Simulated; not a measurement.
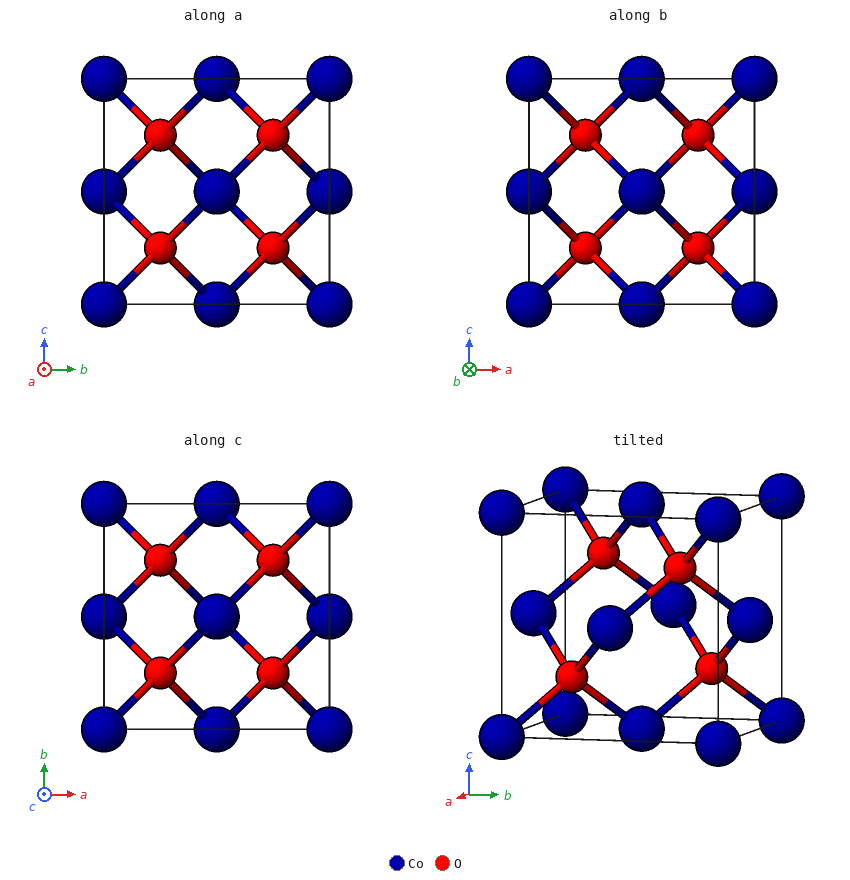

Ball-and-stick representation of a periodic structure, projected along the a axis, along the b axis, along the c axis and slightly off an axis. Thin lines show the conventional unit cell, with boundary atoms drawn in all their periodic places.

Lattice parameters: a = 4.544 Å, b = 4.544 Å, c = 4.544 Å, α = 90.00°, β = 90.00°, γ = 90.00°. Put a along x and b in the xy plane.

Express the structure as a POSCAR file.

Answer.
```
Co O
1.0
     4.544    0.000    0.000
     0.000    4.544    0.000
     0.000    0.000    4.544
Co O
4 4
Direct
  0.0000 0.0000 0.0000
  0.0000 0.5000 0.5000
  0.5000 0.0000 0.5000
  0.5000 0.5000 0.0000
  0.2500 0.2500 0.7500
  0.2500 0.7500 0.2500
  0.7500 0.2500 0.2500
  0.7500 0.7500 0.7500
```

Starting structure: a structure type filled with these elements by a generator (whether the compound takes this form wasn't checked). The cell was then set to another volume. It was run through an electronic-structure code as a DFT input.

Cost: the PBE single point behind this (2 atoms in its input) took 5.1 s of wall time on 2 threads of Arm Neoverse V2, with a peak memory of 0.34 GiB. The host was shared with other jobs. The program was a development build.
